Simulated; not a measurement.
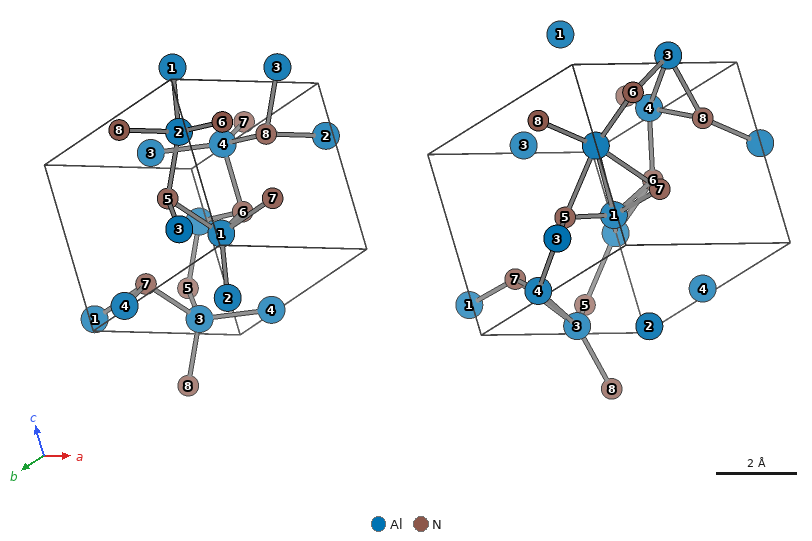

Two geometries of solid AlN (a generated structure, set up in I-4) (coarse preliminary run), drawn at one scale. One is the start of a relaxation, the other its converged end. A ball-and-stick model of the cell of the calculation, seen from a free direction.

The calculation used DFT PBE, scalar-relativistic, plane waves, PAW. Set-up: plane-wave cutoff 420 eV; k-point mesh 6 × 6 × 6; occupations gaussian; smearing width 0.1 eV; no spin polarisation; cell and atoms relaxed; force threshold 0.04 eV/Å; at most 70 steps.

Which of the two is the end point?

Answer. The right one is the relaxed one. The largest moves relative to the cell, 0.73 Å, are those of Al1, Al2, Al3 and Al4. Al4 goes along [1 −3 1]. By element the largest moves are Al 0.73 Å, N 0.65 Å. The drawn cell changes as follows: a = b = c 4.418 → 4.776 Å (+8.1 %), α 109.4° → 105.7°, β 109.4° → 105.7°, γ 109.7° → 117.3°; the volume changes by +24.6 %. Some distances before and after: Al1–Al2 1.835 → 3.314 Å, Al1–N8 2.958 → 2.004 Å, Al1–Al2 (another image) 3.140 → 2.599 Å, N5–N6 1.835 → 2.234 Å. Near contacts open: Al1–Al2 (1.83 → 3.31 Å), Al3–Al4 (1.83 → 3.31 Å). Among the angles between lasting bonds that change: Al2–N6–Al4 94.5° → 144.5°, Al1–N6–Al2 119.3° → 82.1°, N7–Al4–N8 119.3° → 154.8°. The space group (tolerance 0.01 Å) goes from I-4 (No. 82) to I-42m (No. 121). After 11 accepted moves (15 points after the start) the energy has fallen by 11.539 eV per cell of the calculation. Largest force component: 9.6 eV/Å at the start, 0.029 eV/Å at the end. Pressure: 98.05 GPa at the start and 0.18 GPa at the end. The line search rejected the trial steps at points 9, 11 of the run, counted from 0. The SCF was repeated twice at an unchanged geometry on a basis and grid sized afresh for the cell, which shifted the energy by 0.199 eV per cell of the calculation at most.

Time and hardware: the PBE cell relaxation behind this (8 atoms in its input) took 83 s of wall time on one thread of Intel Xeon at 2.7 GHz, with a peak memory of 0.37 GiB. Command: `dft run input.yaml --threads 1 --pin off --max-ram 2560MiB --backend cpu --events-out ev --progress --plain --runs-dir out`. The host was shared, and the program was a development build.
